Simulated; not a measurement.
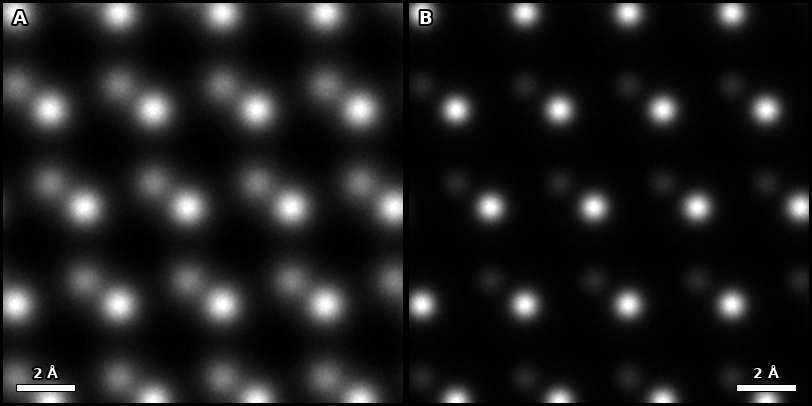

Two simulated images of the same area of InP (F-43m, No. 216) along [110], with a probe of 0.71 Å. One is incoherent Z contrast (Z^1.6 per atom), the other the projected potential of neutral atoms blurred by the probe (iDPC-like, thin sample). Brightness is counted from the darkest point of the image. Shot noise was added. Atomic positions: the input geometry of a calculation; the starting structure was generated, so it need not be a known form of this composition.

Which panel is which, and how can one tell?

Answer. B is the Z-contrast image and A the potential image. The columns of 1 P per repeat reach about 16 % of the brightest peak (1 In) in B but about 48 % in A, mainly since the potential grows much more slowly with atomic number.

The PBE single point behind this (2 atoms in its input) took 0.98 s of wall time on 4 threads of Arm Neoverse N1, with a peak memory of 0.31 GiB. The host was shared, and the program was a development build.
